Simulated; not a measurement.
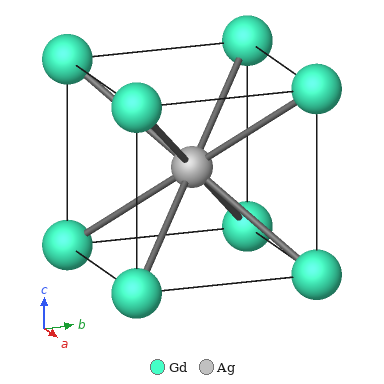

System: GdAg, space group Pm-3m (No. 221) (cell built by us, not taken from a database). The picture shows the conventional cell.

Input file:
```
crystal:
  lattice:
    - [3.6135723285, 0.0, 0.0]
    - [0.0, 3.6135723285, 0.0]
    - [0.0, 0.0, 3.6135723285]
  atoms:
    - { symbol: Gd, position: [0.0, 0.0, 0.0], spin: 7.68 }
    - { symbol: Ag, position: [0.5, 0.5, 0.5] }
basis:
  ecutwfc: 420
  ecutrho_ratio: 4
kpoints:
  mp_grid: { grid: [10, 10, 10] }
hamiltonian:
  xc: pbesol
scf:
  occupations: { method: gaussian, width: 0.15 }
  lower_state_search: "off"
output: {}
magnetization:
  spin_polarized: true
phonons:
  method: fd
  supercell: [2, 2, 2]
  qpath:
    path:
      - [[0.0, 0.0, 0.0], [0.0, 0.5, 0.0], [0.5, 0.5, 0.0], [0.0, 0.0, 0.0], [0.5, 0.5, 0.5], [0.0, 0.5, 0.0]]
      - [[0.5, 0.5, 0.5], [0.5, 0.5, 0.0]]
    npoints: 6
  temperatures: { t_min: 0, t_max: 1000, t_step: 100 }
checkpoint:
  read: start.run
  write: ck
  compress: false
  write_wavefunctions: false
  write_every: 100000
```

Run as:
```bash
dft run input.yaml --threads 4 --pin off --max-ram 8192MiB --backend cpu --events-out ev --progress --plain --runs-dir out
```

How it was computed, with an electronic-structure code: plane-wave density functional theory, PAW datasets, Gaussian smearing 0.15 eV: harmonic lattice thermodynamics at fixed volume from displacements in the supercell given. Level: PBEsol, collinear spin. The state reached is ferromagnetic.

```
            setting      value
            PAW set     soft_2
        wave cutoff     420 eV
       symmetry use   detected
k mesh of unit cell   10×10×10
          supercell  (2, 2, 2)
```

Describe the result: the phonon free energy against temperature. The temperature takes the values 100, 200, 300, 400, 500, 600, 700, 800, 900, 1000 K.

The phonon free energy falls from 3 meV/atom at temperature 100 K to −582 meV/atom at 1000 K. The zero point phonon energy is 14.5 meV/atom.

```json
{"temperature (K)": "100", "phonon free energy (meV/atom)": "3"}
{"temperature (K)": "200", "phonon free energy (meV/atom)": "-32"}
{"temperature (K)": "300", "phonon free energy (meV/atom)": "-81"}
{"temperature (K)": "400", "phonon free energy (meV/atom)": "-138"}
{"temperature (K)": "500", "phonon free energy (meV/atom)": "-201"}
{"temperature (K)": "600", "phonon free energy (meV/atom)": "-270"}
{"temperature (K)": "700", "phonon free energy (meV/atom)": "-343"}
{"temperature (K)": "800", "phonon free energy (meV/atom)": "-419"}
{"temperature (K)": "900", "phonon free energy (meV/atom)": "-499"}
{"temperature (K)": "1000", "phonon free energy (meV/atom)": "-582"}
```

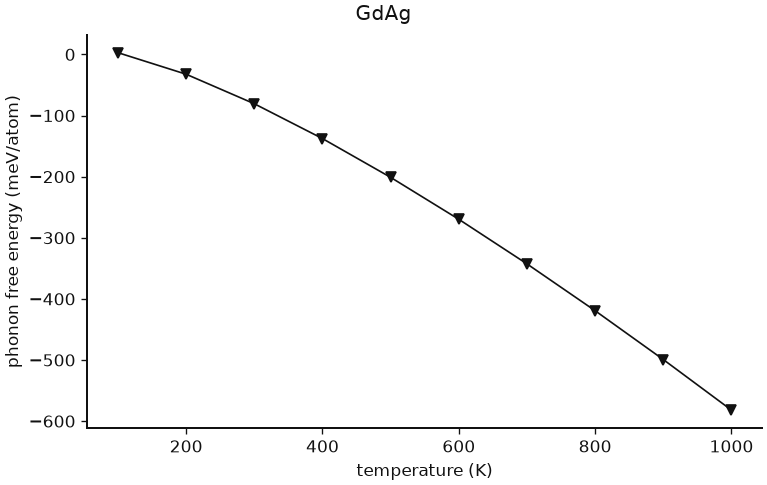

Caveats: a metal or a gap under 0.1 eV, low and unstable modes depend on mesh and smearing.

Time and hardware: the PBEsol phonon run behind this took 4.8 min of wall time on 4 threads of Arm Neoverse V1, with a peak memory of 3.4 GiB. The host was shared with other jobs. The program was a development build.
